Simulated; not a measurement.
System: AlN.

Input file:

```
crystal:
  lattice:
    - [3.8861629789, 0.0, -0.0133922529]
    - [0.0, 2.9773073954, 0.0]
    - [-0.8306358342, 0.0, 4.0933018325]
  atoms:
    - { symbol: Al, position: [0.0594295753, 0.0, 0.1573498031] }
    - { symbol: Al, position: [0.7246309001, 0.5, 0.5846658384] }
    - { symbol: "N", position: [0.0707097392, 0.0, 0.6937668033] }
    - { symbol: "N", position: [0.4013098054, 0.0, 0.5642175551] }
basis:
  ecutwfc: 420
kpoints:
  mp_grid: { grid: [12, 16, 12] }
  band_path:
    path:
      - [0.0, 0.0, 0.0]
      - [0.0, 0.5, 0.0]
      - [0.0, 0.5, 0.5]
      - [0.0, 0.0, 0.5]
      - [0.0, 0.0, 0.0]
      - [-0.5, 0.0, 0.5]
      - [-0.5, 0.5, 0.5]
      - [0.0, 0.5, 0.0]
      - [-0.5, 0.5, 0.0]
      - [-0.5, 0.0, 0.0]
      - [0.0, 0.0, 0.0]
    npoints: 14
hamiltonian:
  xc: pbe
scf:
  occupations: { method: gaussian, width: 0.1 }
  n_extra_bands: 10
output:
  forces: true
  stress: true
  eigenvalues: true
  populations: true
  dos: { projected: true, de: 0.02, nscf_kmesh: { grid: [15, 20, 15] } }
  bader: true
  write_density: true
  write_potential: true
  elf: true
  volumetric_format: npy
```

Launched as:

```sh
dft run input.yaml --threads 1 --pin off --max-ram 2560MiB --backend cpu --events-out ev --progress --plain --runs-dir out
```

Below, planes, directions and counts refer to the conventional cell (a = 3.89 Å, b = 2.98 Å, c = 4.18 Å, α = 90.00°, β = 101.67°, γ = 90.00°).

Space group Pm; a structure generated by program, which may or may not match a known phase.

Level of theory: DFT PBE, scalar-relativistic, plane waves, PAW.

### What will maps of the valence pseudo-density and electron localisation function show?

Al–N (1.95 Å): the density is about 0.62 e/Å³ at the midpoint; the ELF peaks at about 0.90 between the atoms.
Al–N (2.23 Å): ρ at the midpoint is about 0.34 e/Å³; the ELF peaks at about 0.70 in the valence shell of N, 0.6 Å from its nucleus, and is about 0.30 at the midpoint; no shared electron pair shows on this line.
Bader's partition of the density gives Al +1.14 to +2.21 and N −1.72 to −1.62 e.

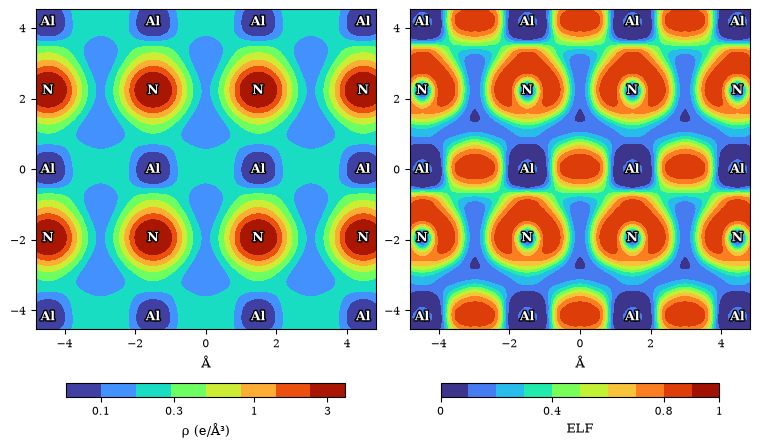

Computed valence pseudo-density and electron localisation function on the (100) plane of the conventional cell, in this order. 

In a PAW calculation such maps are meaningful between the atoms, not at the nuclei.

The PBE single point behind this (4 atoms in its input) took 3.5 min of wall time on one thread of Arm Neoverse V1, with a peak memory of 0.88 GiB. The host was shared, so the time is rough. The program was a development build.
